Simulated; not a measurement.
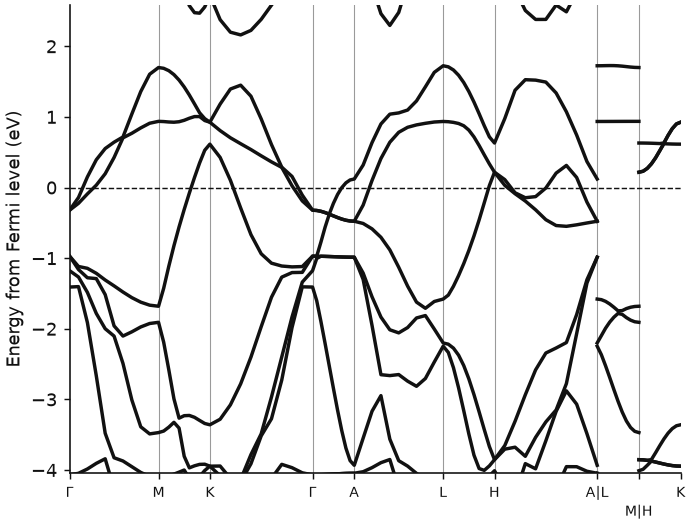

Band structure. Energies are counted from the Fermi level.

**Which system does the plot belong to?**
A. PbS, space group I4/mmm (No. 139), 2 atoms in the cell, rocksalt type, epitaxial (xy) strain +4.0%; HSE06
B. SiC, space group P2_1 (No. 4), 4 atoms in the cell, wurtzite type, shear (xy) strain +1.5%; HSE06
C. YN, space group Fm-3m, 2 atoms in the cell, rocksalt type; HSE06
D. MoS2, space group P-3m1, 3 atoms in the cell, 1T (CdI2) bulk type; PBE

D. A metal: 3 bands cross the Fermi level along this path. The last band that the electron count would fill rises to 0.62 eV above the Fermi level between H and K, leaving holes there, and the next band dips to 0.48 eV below it at A, holding electrons: an overlap of 1.10 eV. Bands cross the Fermi level on Γ–M, M–K, K–Γ, Γ–A, A–L, L–H and H–A, and not on L–M and H–K. A hexagonal (primitive) lattice: the path Γ–M–K–Γ–A–L–H–A|L–M|H–K runs through the special points of its Brillouin zone.

Method: DFT, PBE, plane waves, PAW, no spin polarisation, 12×12×4 k mesh, 420 eV cutoff.

Wall-clock times: PBE band structure (3 atoms), 2.1 s on 2 threads of Arm Neoverse V2; HSE06 single point (3 runs, 2 to 4 atoms), 34 to 80 s each on 2 threads of Arm Neoverse V1. The times give a sense of scale, and aren't a controlled comparison. The hosts were shared, and the program was a development build.
